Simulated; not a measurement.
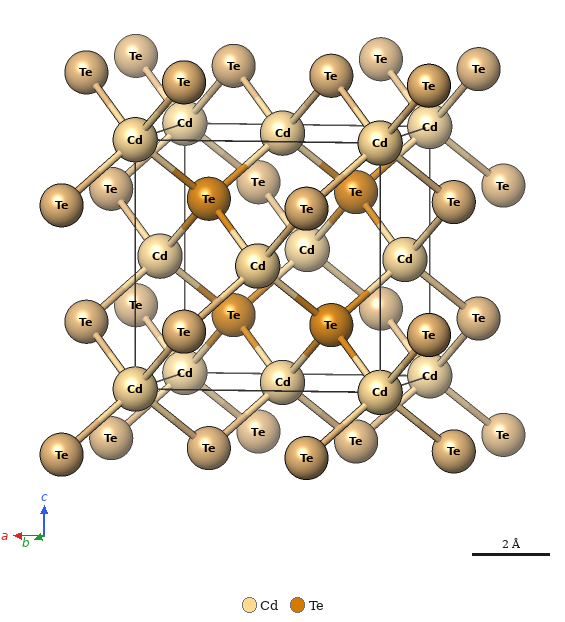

Fig. 1: The input geometry (ball-and-stick view of the cell 4 times as large as that of the calculation, set on its symmetry axes, seen at an oblique angle; neighbours outside the cell are drawn fainter). An atom can appear more than once, as a periodic image.

Run report: CdTe, single-point calculation

CdTe (F-43m, 2 atoms in the cell), computed with DFT, PBE, plane waves, PAW, no spin polarisation.

The structure was built on a prototype by a generator. Some settings of this run were made unusual or wrong on purpose. The geometry comes from this level: r2SCAN.

## Output
```
Warning: crystal.symmetry: narrowed to the stabiliser of the k-point mesh — unitary ops 24 → 2; excluded 22 operations that carry a point of the 2×4×6 mesh (shift [0, 0, 0]) off the mesh (the run samples exactly the mesh kpoints.mp_grid names, as under crystal.symmetry.detect: false, and its converged state has the mesh's symmetry, not the crystal's; ε∞, the Born charges and the force constants of a linear response (`dielectric:` by the response, `phonons.method: dfpt`) are averaged over those of the crystal's operations that the state keeps within a tolerance, where `mesh_tensors`, `unaveraged_element` or `gamma_mean_max_change_ev_ang2` stands beside them; a row that `dielectric.field_direction` solves alone is averaged likewise, with nothing beside; a Γ-centred mesh of equal divisions is mapped onto itself by every operation and keeps the whole group, as does a half-shifted one under kpoints.further_shifts: images)
scf.n_extra_bands = 4 over 18 filled bands (N_el = 36.0): the run solves 22 bands
Engine: dft, aarch64-unknown-linux-gnu
Pseudopotentials: kind: paw
Pseudopotential: Cd, paw, valence charge 20, recommended cutoff 420 eV (normal), Cd.paw
Pseudopotential: Te, paw, valence charge 16, recommended cutoff 420 eV (normal), Te.paw
Functional definition: PBE
  parameter kappa = 0.804
  parameter beta = 0.06672455060314922
  exchange = pbe_x(kappa = kappa, mu = beta*pi^2/3)
  correlation = pbe_c(beta = beta)
Crystal: 2 atoms, lattice volume = 70.572 Å³
Basis set: ecut = 420 eV, 1411 PW (Γ), exchange–correlation on 64×64×64 points (8 copies of the dense FFT grid, shifted against one another)
Bands: 22, of which v1, the nominal top of the filled ones, is band 18 counted from 1 (17 counted from 0)
Symmetry: 2 space group operations
k-points: 21 of 48 (time reversal used)
Non-local potential: Cd, projectors of the file, l = 0: 3, l = 1: 2, l = 2: 2, l = 3: 1
Non-local potential: Te, projectors of the file, l = 0: 2, l = 1: 2, l = 2: 2, l = 3: 2
PAW form: soft (Blöchl's): semilocal exchange-correlation on the pseudo side does not see the compensation charge
PAW one-centre angular grid: Cd, 590 points (default); XC on 64 Gauss nodes
PAW one-centre angular grid: Te, 590 points (default); XC on 64 Gauss nodes
Initial density: superposition of atomic densities (neutral atoms: chi_scale 0, normalization atom), corrected by the library's trained network
Initial wavefunctions: pseudopotential atomic-orbital guess
Functional: x = pbe(κ = 0.804, μ = 0.2195149727645171), c = pbe(β = 0.06672455060314922)
SCF iter   1: F=—  HF=-15235.119888 eV  |F-HF|=—  |Δ(HF+E_count)|=         —  Δρ=2.44e-3  dr2=4.60e-3  ethr=1.77e-3  ⟨swp⟩=4.8  Hψ=1795  notcnv=0  defer=34
preconditioner: auto → none  [insulator: Δε(μ)=0.640 eV  Ē_g=11.233 eV  n_scr=14 (ndim 8)  ℏωp=18.8 eV  f_vac=0.199  ε∞_Penn≈3.8]
SCF iter   2: F=—  HF=-15235.119674 eV  |F-HF|=—  |Δ(HF+E_count)|=   2.14e-4  Δρ=1.08e-3  dr2=7.30e-4  ethr=1.28e-5  ⟨swp⟩=2.2  Hψ=866  notcnv=0  defer=39
SCF iter   3: F=—  HF=-15235.119888 eV  |F-HF|=—  |Δ(HF+E_count)|=   2.14e-4  Δρ=2.46e-4  dr2=5.67e-5  ethr=2.03e-6  ⟨swp⟩=2.0  Hψ=699  notcnv=0  defer=41
SCF iter   4: F=—  HF=-15235.119891 eV  |F-HF|=—  |Δ(HF+E_count)|=   3.78e-6  Δρ=5.15e-5  dr2=1.67e-6  ethr=1.57e-7  ⟨swp⟩=2.0  Hψ=772  notcnv=0  defer=31
SCF iter   5: F=—  HF=-15235.119894 eV  |F-HF|=—  |Δ(HF+E_count)|=   2.15e-6  Δρ=1.27e-5  dr2=1.11e-7  ethr=4.65e-9  ⟨swp⟩=2.0  Hψ=756  notcnv=0  defer=38
SCF iter   6: F=-15235.119894 eV  HF=-15235.119894 eV  |F-HF|=4.30e-9  |Δ(HF+E_count)|=   9.31e-8  Δρ=3.22e-6  dr2=6.47e-9  ethr=2.78e-10  ⟨swp⟩=8.3  Hψ=2266  notcnv=0
SCF 1 converged in 6 iterations: F = -15235.119894 eV  dr2 = 6.47e-9
  greatest PAW one-centre occupation: 1.000 electrons in one spin orbital (limit 2), on the Cd atom at site 0 (counted from 0), in its partial waves of l = 0
SCF converged after 6 iterations
Free energy (F): -15235.119894 eV
Harris-Foulkes:  -15235.119894 eV  (|F-HF|=4.30e-9)
Internal energy: -15235.119894 eV  (E = F + TS)
E sigma→0 (E₀):  -15235.119894 eV
Fermi energy:    7.019708 eV
--- Per-component energies (eV) ---
  E_band       = -803.118935
  E_kinetic    = 685.505056
  E_local      = -5499.889163  (includes V_loc(G=0)·N_el)
  E_nonlocal   = -276.550297
  E_hartree    = 2767.183212
  E_xc         = -300.815975
  E_vxc        = -325.482892  (∫ρ·V_xc dr)
  E_paw        = -8746.183009  (= ΣΔE_a)
  E_vpaw       = -921.066805  (= ΣTr[D̂ρ^β])
  E_aug_tail   = -0.000164  (compensation charges beyond the density's cutoff)
  E_ewald      = -3864.369555
  E_smearing   = -0.000000  (= −TS)
  E_closure    = 0.000000  (closes the sum)
  Σ components = -15235.119894   (vs F -15235.119894, Δ=0.00e0)
--- Forces (eV/Å), atoms counted from 1 ---
  atom   1  Cd    -0.14510049    -0.00987333     0.00987333
  atom   2  Te     0.14508492     0.00987026    -0.00987026
  max |Σ_I F_I| component: 1.56e-5 eV/Å
--- Stress (GPa, compression-positive) ---
        0.921274      -0.097997       0.097997
       -0.097997       2.002619       1.294704
        0.097997       1.294704       2.002619
  P = ⅓ Tr σ = 1.6422 GPa (16.422 kbar)
--- Band table (eV; the first three rows and the last of 21) ---
  k-point 0: bands = ["-95.0890", "-56.1592", "-56.1541", "-56.1432", "-28.8920", "-28.8866", "-28.8595", "-28.8471", "-28.8449", "-3.9525", "-1.2205", "-1.2109", "-1.2102", "-0.9891", "-0.9773", "6.9995", "7.0079", "7.0197", "7.6462", "11.6035", "11.6084", "11.6212"]
  k-point 1: bands = ["-95.0890", "-56.1592", "-56.1541", "-56.1432", "-28.8920", "-28.8865", "-28.8594", "-28.8471", "-28.8449", "-3.8608", "-1.1960", "-1.1941", "-1.1371", "-0.9904", "-0.9784", "5.3053", "6.7923", "6.8065", "8.7531", "11.6986", "11.9333", "11.9397"]
  k-point 2: bands = ["-95.0890", "-56.1592", "-56.1541", "-56.1432", "-28.8920", "-28.8863", "-28.8592", "-28.8471", "-28.8449", "-3.6788", "-1.1663", "-1.1651", "-0.9875", "-0.9751", "-0.8768", "3.5556", "6.4352", "6.4479", "8.8622", "12.2198", "12.2251", "13.1536"]
  k-point 20: bands = ["-95.0890", "-56.1592", "-56.1541", "-56.1432", "-28.8920", "-28.8862", "-28.8595", "-28.8471", "-28.8444", "-3.4896", "-1.1102", "-1.0953", "-1.0087", "-0.9819", "-0.4723", "2.9859", "4.7352", "5.1981", "10.7640", "11.5238", "12.7339", "13.8337"]
```

This output came from the following input.

## The input
```yaml
crystal:
  lattice:
    - [0.0, 3.2799551157, 3.2799551157]
    - [3.2799551157, 0.0, 3.2799551157]
    - [3.2799551157, 3.2799551157, 0.0]
  atoms:
    - { symbol: Cd, position: [0.0, 0.0, 0.0] }
    - { symbol: Te, position: [0.25, 0.25, 0.25] }
kpoints:
  mp_grid: { grid: [2, 4, 6] }
hamiltonian:
  xc: pbe
scf:
  occupations: { method: fixed }
  n_extra_bands: 4
output:
  forces: true
  stress: true
  eigenvalues: true
```

Launch command:
```bash
dft run input.yaml --threads 4 --pin off --max-ram 3686MiB --backend cpu --events-out ev --progress --plain --runs-dir out
```

## What the run reported

```json
{"quantity": "outcome", "value": "converged"}
{"quantity": "space group (tolerance 0.01 Å)", "value": "F-43m (216)"}
{"quantity": "electrons treated", "value": "36"}
{"quantity": "free energy", "value": "−15235.1199 eV"}
{"quantity": "Fermi energy", "value": "7.020 eV"}
{"quantity": "gap on the k-point mesh", "value": "0.63 eV"}
{"quantity": "pressure", "value": "1.64 GPa"}
{"quantity": "largest force (length of the vector)", "value": "0.146 eV/Å"}
{"quantity": "hardware", "value": "4 threads of Arm Neoverse V2, 24 GiB of memory available, shared host"}
{"quantity": "wall time", "value": "0.96 s (CPU time 3.1 s)"}
{"quantity": "peak memory", "value": "0.35 GiB"}
```

## Diagnosis

Some settings of this run were drawn to be unusual or wrong. It converged; results that depend on the unusual settings are not reference values. The program warns: the k-point mesh lowers the symmetry that the run can use. The mesh needn't hold the band edges, so the true gap of this method can differ.
